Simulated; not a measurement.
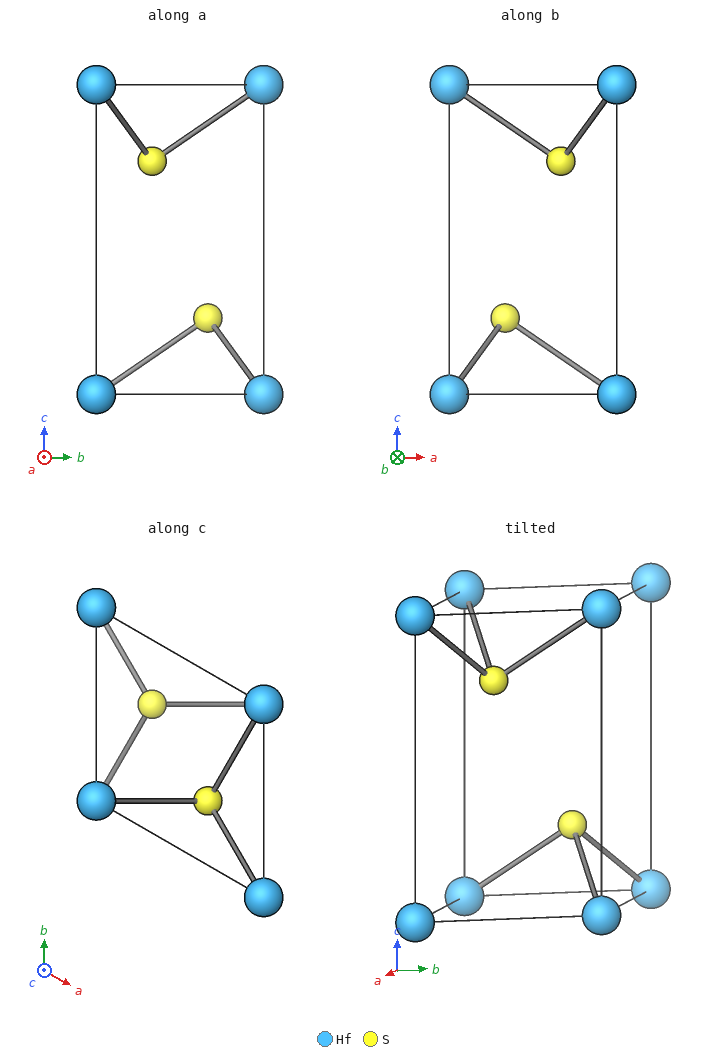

View along the a axis, along the b axis, along the c axis and slightly off an axis, drawn as a ball-and-stick model. Atoms at the boundary of the conventional unit cell (the box) are drawn once for each face, edge or corner they touch.

Lattice parameters: a = 3.630 Å, b = 3.630 Å, c = 5.820 Å, α = 90.00°, β = 90.00°, γ = 120.00°.

Write down what is shown as a table of Wyckoff sites, with free fractional coordinates to two decimals.

Space group P-3m1 (No. 164).
```
atom  site       x       y     z
  Hf    1a    0.00    0.00  0.00
   S    2d  0.3333  0.6667  0.25
```

Its origin is a structure type filled with these elements by a generator (whether the compound takes this form wasn't checked). The cell was then strained or its atoms displaced on purpose. It was run through an electronic-structure code as a DFT input.

The PBE single point behind this (3 atoms in its input) took 2.5 s on 2 threads of AMD EPYC 7R13 (Zen 3), with a peak memory of 0.61 GiB. The host was shared with other jobs. The program was a development build.
